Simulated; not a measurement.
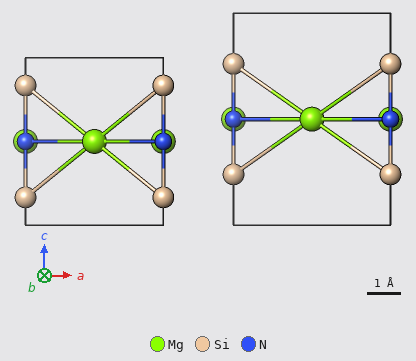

Two geometries of crystalline Mg₃Si₂N (a generated structure, set up in P6/mmm) (coarse preliminary run), drawn at one scale. One is the start of a relaxation, the other its converged end. The picture is a ball-and-stick view of the cell of the calculation, seen along the b axis.

All numbers below come from DFT PBE, scalar-relativistic, plane waves, PAW. Settings: plane-wave cutoff 420 eV; k-point mesh 6 × 6 × 4; occupations gaussian; smearing width 0.1 eV; no spin polarisation; cell and atoms relaxed; force threshold 0.04 eV/Å; at most 70 steps.

### Which geometry has the lower energy?

The right one is the relaxed one. Over 11 accepted moves (13 points after the start) the energy falls by 888 meV per atom. The largest force component goes from 15 to 0.0027 eV/Å. Pressure: 27.73 GPa at the start and 0.01 GPa at the end. The SCF was repeated twice at an unchanged geometry on a basis and grid sized afresh for the cell, which shifted the energy by 32.4 meV per atom at most. The largest moves relative to the cell, 0.48 Å, are those of Si atoms. Mg and N stay in place. The volume changes by +64.2 %, with a = b 4.936 → 5.620 Å (+13.9 %), c 5.187 → 6.571 Å (+26.7 %). Near-neighbour distances that change, for instance: Si–Si 1.717 → 3.144 Å, Mg–N 2.468 → 2.810 Å, Mg–Mg 2.468 → 2.810 Å, Mg–Si 3.017 → 3.291 Å. Near contacts open: Si–Si (1.72 → 3.14 Å). The space group stays P6/mmm (No. 191).

Cost: the PBE cell relaxation behind this (6 atoms in its input) took 2.2 min (wall time) on one thread of Intel Xeon at 2.5 GHz (Skylake/Cascade Lake), with a peak memory of 0.47 GiB. Command: `dft run input.yaml --threads 1 --pin off --max-ram 2560MiB --backend cpu --events-out ev --progress --plain --runs-dir out`. The host was shared with other jobs. The program was a development build.
